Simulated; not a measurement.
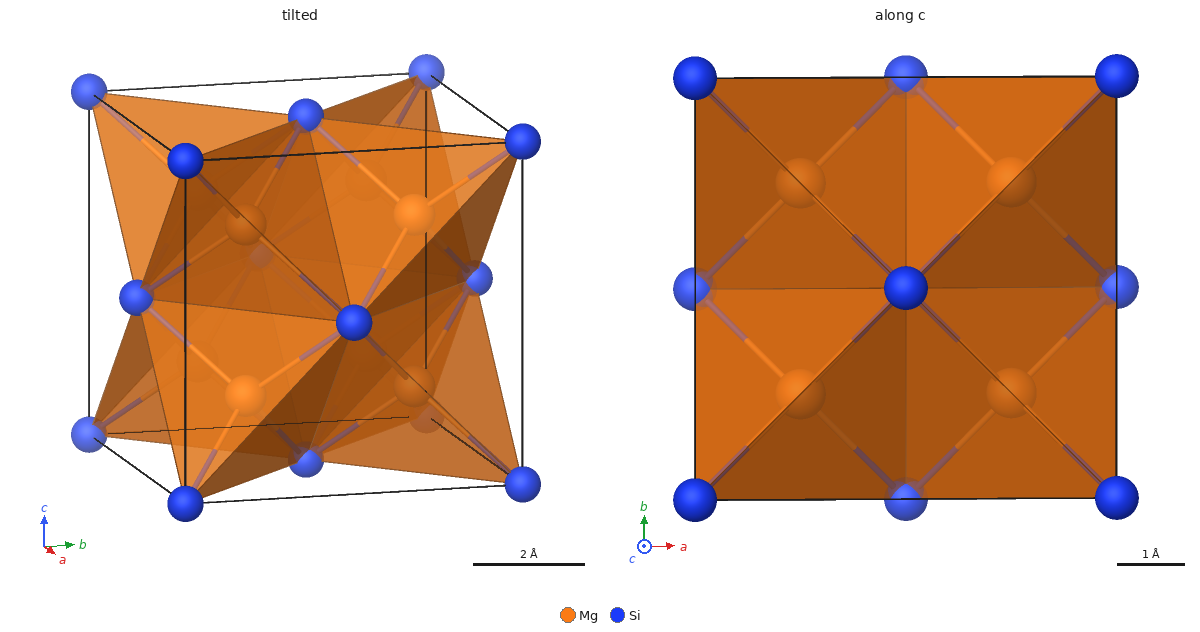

This polyhedral model is shown slightly off an axis and along the c axis. The drawn cell (a repeat of the simulation cell) is outlined; an atom on or near a face, edge or corner is repeated at each equivalent position.

Mg$_{2}$Si, a = 6.338 Å, b = 6.338 Å, c = 6.338 Å, α = 90.00°, β = 90.00°, γ = 89.70°. Strictly the space group is Immm (No. 71, within 0.01 Å). It is a distorted form of a face-centred cubic structure, space group Fm-3m (No. 225) within 0.25 Å: antifluorite. Its origin is a structure type filled with these elements by a generator (whether the compound takes this form wasn't checked). The cell was then strained or its atoms displaced on purpose. A calculation with the program used it as input.

This one geometry was computed with an electronic-structure code (DFT, plane waves, PAW) at three levels of theory: HSE06, r2SCAN and PBE. It was relaxed with r2SCAN and then strained.

Question: How does the band gap change with the level of theory?

Answer: PBE: a gap of 0.18 eV, indirect; r2SCAN: a gap of 0.43 eV, indirect; HSE06: a gap of 0.54 eV, indirect.

Question: Collect the results in a table.

Answer:
| level | cutoff (eV) | k-mesh of the run's cell | gap (eV) | pressure (GPa) |
| --- | --- | --- | --- | --- |
| HSE06 | 420 | 6×6×6 | 0.54 | 0.0 |
| r2SCAN | 500 | 8×8×8 | 0.43 | 0.0 |
| PBE | 420 | 8×8×8 | 0.18 | 0.7 |

Gaps are taken on the k-mesh, the band path or extra points of each run.

Wall-clock times with 3 atoms in the input: PBE single point, 2 s; r2SCAN single point, 6.3 s; HSE06 single point, 51 s. They ran on 4 threads (processor not recorded). The times give a sense of scale, and aren't a controlled comparison. The program was a development build.
